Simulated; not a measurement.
A series of calculations on B16HN16O2

## 1. Relaxation

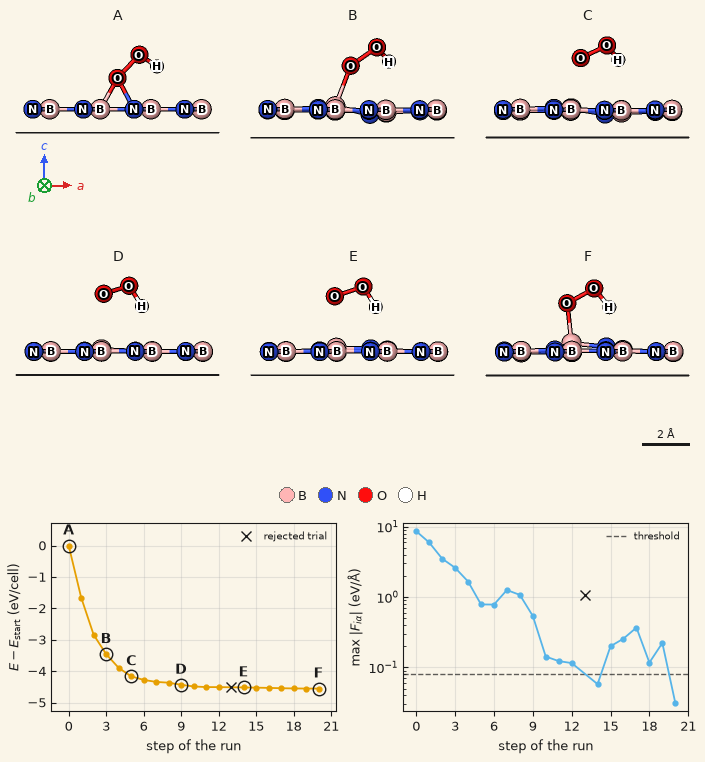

Frames of a relaxation of a slab of composition B16HN16O2, marked on the history of the run. Style: ball-and-stick. Shown: the cell of the calculation, outlined in the plane, without the vacuum (origin shifted), along the b axis.

It is OOH on hBN monolayer, set down by a guess. The run prepares the start of a later molecular dynamics calculation, from a guessed geometry.

The calculation used an electronic-structure code, DFT LDA, scalar-relativistic, plane waves, PAW.

The input:
```yaml
accuracy: low
crystal:
  lattice:
    - [10.04, 0.0, 0.0]
    - [-5.02, 8.694895, 0.0]
    - [0.0, 0.0, 12.0]
  atoms:
    - { symbol: B, position: [0.0, 0.0, 0.0833333] }
    - { symbol: "N", position: [0.1666667, 0.0833333, 0.0833333] }
    - { symbol: B, position: [0.0, 0.25, 0.0833333] }
    - { symbol: "N", position: [0.1666667, 0.3333333, 0.0833333] }
    - { symbol: B, position: [0.0, 0.5, 0.0833333] }
    - { symbol: "N", position: [0.1666667, 0.5833333, 0.0833333] }
    - { symbol: B, position: [0.0, 0.75, 0.0833333] }
    - { symbol: "N", position: [0.1666667, 0.8333333, 0.0833333] }
    - { symbol: B, position: [0.25, 0.0, 0.0833333] }
    - { symbol: "N", position: [0.4166667, 0.0833333, 0.0833333] }
    - { symbol: B, position: [0.25, 0.25, 0.0833333] }
    - { symbol: "N", position: [0.4166667, 0.3333333, 0.0833333] }
    - { symbol: B, position: [0.25, 0.5, 0.0833333] }
    - { symbol: "N", position: [0.4166667, 0.5833333, 0.0833333] }
    - { symbol: B, position: [0.25, 0.75, 0.0833333] }
    - { symbol: "N", position: [0.4166667, 0.8333333, 0.0833333] }
    - { symbol: B, position: [0.5, 0.0, 0.0833333] }
    - { symbol: "N", position: [0.6666667, 0.0833333, 0.0833333] }
    - { symbol: B, position: [0.5, 0.25, 0.0833333] }
    - { symbol: "N", position: [0.6666667, 0.3333333, 0.0833333] }
    - { symbol: B, position: [0.5, 0.5, 0.0833333] }
    - { symbol: "N", position: [0.6666667, 0.5833333, 0.0833333] }
    - { symbol: B, position: [0.5, 0.75, 0.0833333] }
    - { symbol: "N", position: [0.6666667, 0.8333333, 0.0833333] }
    - { symbol: B, position: [0.75, 0.0, 0.0833333] }
    - { symbol: "N", position: [0.9166667, 0.0833333, 0.0833333] }
    - { symbol: B, position: [0.75, 0.25, 0.0833333] }
    - { symbol: "N", position: [0.9166667, 0.3333333, 0.0833333] }
    - { symbol: B, position: [0.75, 0.5, 0.0833333] }
    - { symbol: "N", position: [0.9166667, 0.5833333, 0.0833333] }
    - { symbol: B, position: [0.75, 0.75, 0.0833333] }
    - { symbol: "N", position: [0.9166667, 0.8333333, 0.0833333] }
    - { symbol: O, position: [0.3349133, 0.8124145, 0.195], spin: 1.0 }
    - { symbol: O, position: [0.4432757, 0.8999675, 0.2783333] }
    - { symbol: H, position: [0.5299655, 0.9700099, 0.2366667] }
magnetization:
  spin_polarized: true
basis:
  ecutwfc: 420.0
kpoints:
  mp_grid: { grid: [1, 1, 1] }
hamiltonian:
  xc: lda
scf:
  occupations: { method: fermi_dirac, width: 0.02 }
  lower_state_search: "off"
relax:
  f_tol: 0.08
  max_steps: 25
  adjacent_minimum: "off"
output:
  write_density: true
  write_potential: true
  elf: true
  volumetric_format: npy
```

Run as
```bash
dft run input.yaml --threads 2 --pin off --max-ram 5120MiB --backend cpu --events-out ev --progress --plain --runs-dir out
```

**Describe the path.**

The largest move relative to the layer's centre is that of O33, 1.11 Å at 52° to the normal (+c side). Largest moves by element: O 1.11 Å, H 1.09 Å, B 0.30 Å, N 0.18 Å. The cell stays as it was. Near-neighbour distances that change, for instance: N16–O33 1.530 → 2.510 Å, B15–O33 1.543 → 1.730 Å, O33–O34 1.414 → 1.318 Å, O34–H35 0.943 → 1.038 Å. Bond angles that change, for instance: B15–O33–O34 164.5° → 112.9°, N16–B15–O33 61.4° → 101.7°, N6–B15–O33 110.6° → 97.8°. After 19 accepted moves (20 points after the start) the energy has fallen by 4.556 eV per cell of the calculation. The largest force component left free by the constraints goes from 8.6 to 0.031 eV/Å. The line search rejected the trial step at point 13 of the run, counted from 0. The forces were under the threshold at step 14 (counted from 0), but the run went on from there. The run took 2.6 min on 2 threads of Intel(R) Xeon(R) Platinum 8488C (Sapphire Rapids), with other jobs on the host, peak memory 1.1 GiB. From step 0 to 3: O33 moves most (0.56 Å), energy −3.459 eV per cell of the calculation. From step 3 to 5: O33 moves most (0.39 Å), energy −0.706 eV per cell of the calculation. From step 5 to 9: H35 moves most (0.58 Å), energy −0.270 eV per cell of the calculation. From step 9 to 14: H35 moves most (0.44 Å), energy −83.8 meV per cell of the calculation. From step 14 to 20: O33 moves most (0.32 Å), energy −36.5 meV per cell of the calculation.

| step | E − E(0), meV/atom | largest force component, eV/Å | note |
| --- | --- | --- | --- |
| 0 | 0.00 | 8.6195 |  |
| 1 | -47.29 | 5.9639 |  |
| 2 | -81.24 | 3.5142 |  |
| 3 | -98.82 | 2.6081 |  |
| 4 | -111.29 | 1.6638 |  |
| 5 | -119.01 | 0.7862 |  |
| 6 | -122.26 | 0.7820 |  |
| 7 | -124.08 | 1.2581 |  |
| 8 | -124.81 | 1.0736 |  |
| 9 | -126.72 | 0.5391 |  |
| 10 | -128.23 | 0.1428 |  |
| 11 | -128.80 | 0.1230 |  |
| 12 | -128.83 | 0.1153 |  |
| 13 | -128.67 | 1.0847 | rejected |
| 14 | -129.12 | 0.0579 |  |
| 15 | -129.32 | 0.2000 |  |
| 16 | -129.53 | 0.2566 |  |
| 17 | -129.83 | 0.3682 |  |
| 18 | -130.03 | 0.1171 |  |
| 19 | -130.13 | 0.2225 |  |
| 20 | -130.16 | 0.0313 |  |

Limits of the set-up: the program's low-accuracy preset was used.

## 2. Dynamics

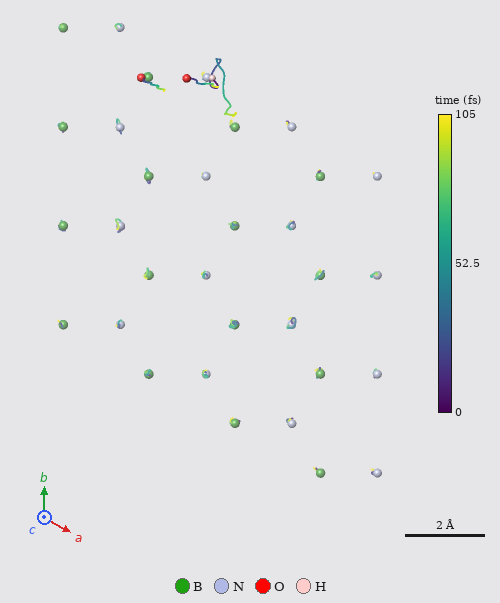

A Born-Oppenheimer molecular dynamics run of OOH on hBN monolayer (35 atoms in the cell), 105 fs long. Lines trace each atom's path, coloured by time; spheres stand at the starting positions. Seen along the c axis in the simulation cell, with the vacuum cut short.

The calculation used DFT LDA, scalar-relativistic, plane waves, PAW. Settings: plane-wave cutoff 420 eV; k-point mesh 1 × 1 × 1; Fermi-Dirac smearing 0.02 eV; spin collinear; low-accuracy preset; constant energy (NVE); velocities drawn for 1400 K; time step 0.5 fs.

**What do the traces tell about the motion?**

Root-mean-square distances from the starting positions over the second half, with the common drift of all atoms taken out: H 0.88 Å, O 0.70 Å, N 0.22 Å, B 0.21 Å. The run lasts only 105 fs, too short to tell vibration from diffusion.

Limits of the set-up: the program's low-accuracy preset was used.

The run took 20 min on 2 threads of Intel(R) Xeon(R) Platinum 8488C (Sapphire Rapids), on a shared host, peak memory 1.1 GiB.

## 3. Dynamics

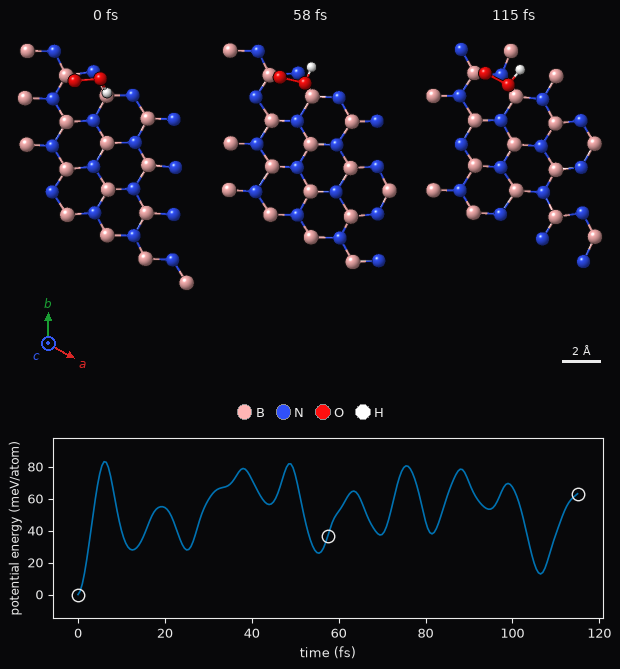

Molecular dynamics of OOH on hBN monolayer (35 atoms in the cell), 115 fs long. It starts from the last geometry of an earlier run, with fresh velocities. Frames and the history of the run. A ball-and-stick model of the simulation cell, with the vacuum cut short, seen along the c axis. Atoms that leave the cell re-enter on the other side. Bonds to atoms that aren't drawn are left out.

Theory: DFT LDA, scalar-relativistic, plane waves, PAW. Run with plane-wave cutoff 420 eV; k-point mesh 1 × 1 × 1; Fermi-Dirac smearing 0.02 eV; spin collinear; low-accuracy preset; constant energy (NVE); velocities drawn for 1400 K; time step 0.5 fs.

> What happens in this trajectory?

In the second half of the run the atoms are, in the root-mean-square, this far from where they began (common drift taken out): H 1.48 Å, O 0.31 Å, N 0.20 Å, B 0.19 Å. The run lasts only 115 fs, too short to tell vibration from diffusion. Over the second half the temperature averages 974 K (spread ±127 K). The potential energy in the second half lies on average 53.6 meV per atom above the first frame.

Limits of the set-up: the program's low-accuracy preset was used.
